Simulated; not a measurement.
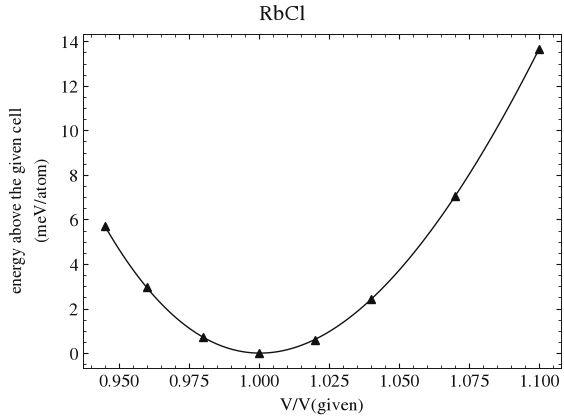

The plot gives the computed energy above the given cell against V/V(given) for RbCl, space group Fm-3m (No. 225) (cell built by us, not taken from a database).

Structure:
```
CELL_PARAMETERS angstrom
0.00000 3.34904 3.34904
3.34904 0.00000 3.34904
3.34904 3.34904 0.00000
ATOMIC_POSITIONS crystal
Rb 0.50000 0.50000 0.50000
Cl 0.00000 0.00000 0.00000
```

Computed with an electronic-structure code: plane-wave density functional theory, PAW datasets, Gaussian smearing 0.05 eV: equation of state, the given cell scaled in volume with shape and atoms relaxed at each volume (as far as symmetry leaves them free); third-order Birch-Murnaghan fit. Level: PBE, no spin polarisation.

PAW set soft_2; wave cutoff 420 eV; k mesh 10×10×10; symmetry use detected.

V(given) is 37.56 Å³/atom.

From this curve and the settings, what does the calculation give for the pressure and gap on the k mesh at the same points?

The pressure falls from 0.932 GPa at V/V(given) 0.945 to −1.065 GPa at 1.100, and changes sign near 1.000. The gap on the k mesh stays open and runs from 5.013 eV at V/V(given) 0.945 to 4.558 eV at 1.100.

```csv
V/V(given),pressure (GPa),gap on the k mesh (eV)
0.945,0.932,5.013
0.960,0.648,4.963
0.980,0.308,4.898
1.000,0.006,4.836
1.020,-0.262,4.776
1.040,-0.500,4.719
1.070,-0.807,4.636
1.100,-1.065,4.558
```

Cost: 8 of the runs behind this (PBE single point; inputs of 2 atoms) took 1.4 to 12 s of wall time each (median 1.5 s), on 2 threads of Arm Neoverse V1. Launch command: `dft run input.yaml --threads 2 --pin off --max-ram 2662MiB --backend cpu --events-out ev --progress --plain --runs-dir out`. The hosts were shared with other jobs. The program was a development build.
